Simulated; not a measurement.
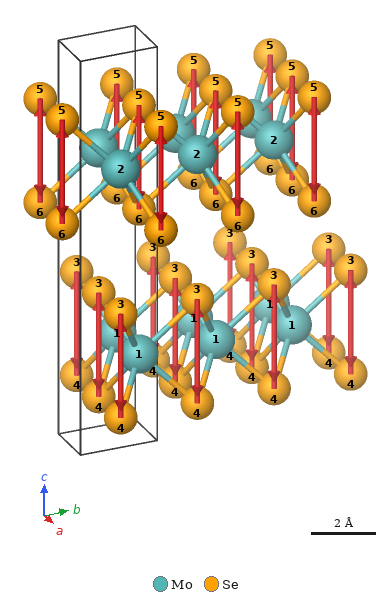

This is a relaxation of crystalline MoSe$_{2}$ (built on the 2H (MoS2) bulk type). The starting structure is drawn; red arrows show the displacements (the part carried along by the change of the cell is left out), 50 times their true length.

Style: ball-and-stick. Shown: the cell of the calculation, repeated 2 × 3 × 1 with one cell outlined, slightly off an axis.

These are results of DFT, r2SCAN+rVV10, plane waves, PAW, not measurements.

Input
```yaml
crystal:
  lattice:
    - [3.277051076, 0.0, 0.0]
    - [-1.638525538, 2.8380094813, 0.0]
    - [0.0, 0.0, 12.7339649288]
  atoms:
    - { symbol: Mo, position: [0.3333333333, 0.6666666667, 0.25] }
    - { symbol: Mo, position: [0.6666666667, 0.3333333333, 0.75] }
    - { symbol: Se, position: [0.6666666667, 0.3333333333, 0.3814561123] }
    - { symbol: Se, position: [0.6666666667, 0.3333333333, 0.1185438877] }
    - { symbol: Se, position: [0.3333333333, 0.6666666667, 0.8814561123] }
    - { symbol: Se, position: [0.3333333333, 0.6666666667, 0.6185438877] }
kpoints:
  mp_grid: { grid: [12, 12, 2] }
hamiltonian:
  xc: r2scan
  dispersion: rvv10
scf:
  occupations: { method: fermi_dirac, width: 0.02 }
relax:
  f_tol: 0.005
  cell: {}
output:
  write_density: true
  write_potential: true
  elf: true
  volumetric_format: npy
```

Launched with:
```bash
dft run input.yaml --threads 2 --pin off --max-ram 29491MiB --backend cpu --events-out ev --progress --plain --runs-dir out
```

Question: Describe the change and its energy.

Answer: The largest moves relative to the cell, 0.063 Å, are those of Se3, Se4, Se5 and Se6. Se3 goes along −c. Mo stays in place. Cell: a = b 3.277 → 3.305 Å (+0.9 %), c 12.734 → 13.088 Å (+2.8 %). Volume +4.6 %. The space group stays P6_3/mmc (No. 194). The energy falls by 6.9 meV per atom in 3 accepted moves (6 points after the start). The largest force component goes from 0.23 to 0.0006 eV/Å. The pressure goes from 1.37 to 0.01 GPa. The line search rejected the trial steps at points 1, 4 of the run, counted from 0. At 1 point the geometry stayed and the basis and grid were re-selected for the new cell (energy shift of 0.2 meV per atom at most each time).

The r2SCAN+rVV10 relaxation behind this (6 atoms in its input) took 1.7 min of wall time on 2 threads of AMD EPYC 7R13 (Zen 3), with a peak memory of 1 GiB. The host was shared, so the time is rough. The program was a development build.
